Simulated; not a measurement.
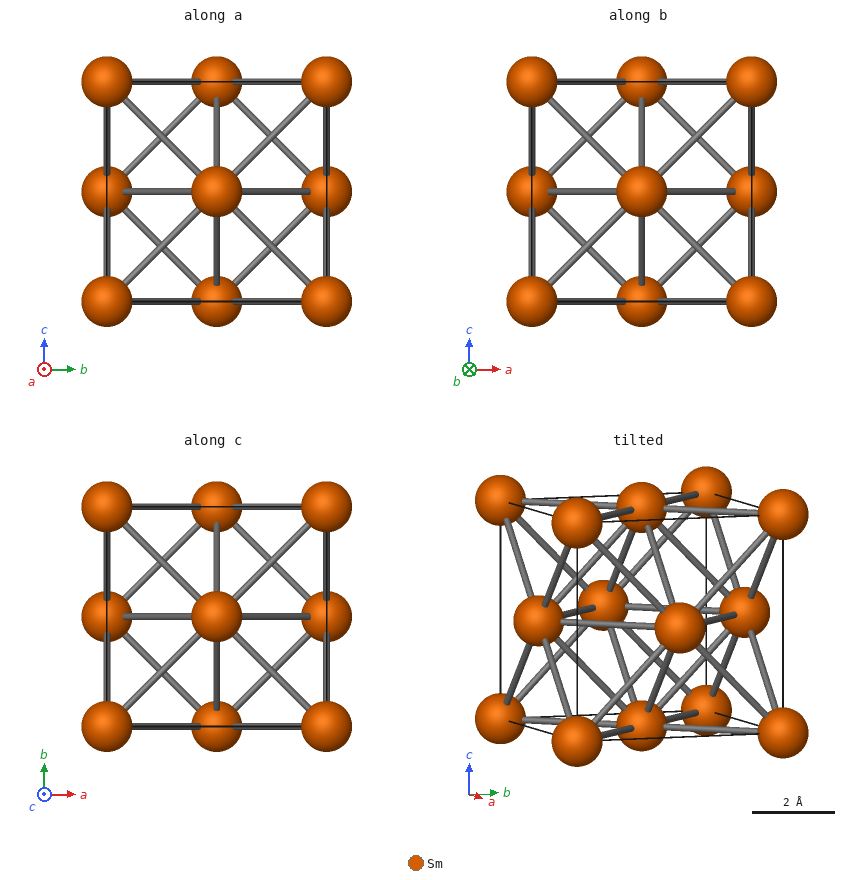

Drawn in the ball-and-stick manner and seen along the a axis, along the b axis, along the c axis and slightly off an axis. The box is the conventional unit cell; atoms on or close to its faces, edges and corners are drawn wherever they repeat.

Lattice parameters: a = 5.3772 Å, b = 5.3772 Å, c = 5.3772 Å, α = 90.000°, β = 90.000°, γ = 90.000°.

Write the structure as a CIF with its space group and independent sites.

```cif
data_structure
_symmetry_space_group_name_H-M 'F m -3 m'
_symmetry_Int_Tables_number 225
_cell_length_a 5.3772
_cell_length_b 5.3772
_cell_length_c 5.3772
_cell_angle_alpha 90.000
_cell_angle_beta 90.000
_cell_angle_gamma 90.000
_cell_volume 155.48
loop_
_atom_site_label
_atom_site_type_symbol
_atom_site_symmetry_multiplicity
_atom_site_Wyckoff_symbol
_atom_site_fract_x
_atom_site_fract_y
_atom_site_fract_z
_atom_site_occupancy
Sm1 Sm 4 a 0.0000 0.0000 0.0000 1
```

Its origin is a structure type filled with this element by a generator (whether the element takes this form wasn't checked). The cell was then set to another volume. It was the input of a calculation with the program.

Run time: the PBE single point behind this took 34 s (wall time) on 2 threads (processor not recorded). The program was a development build.
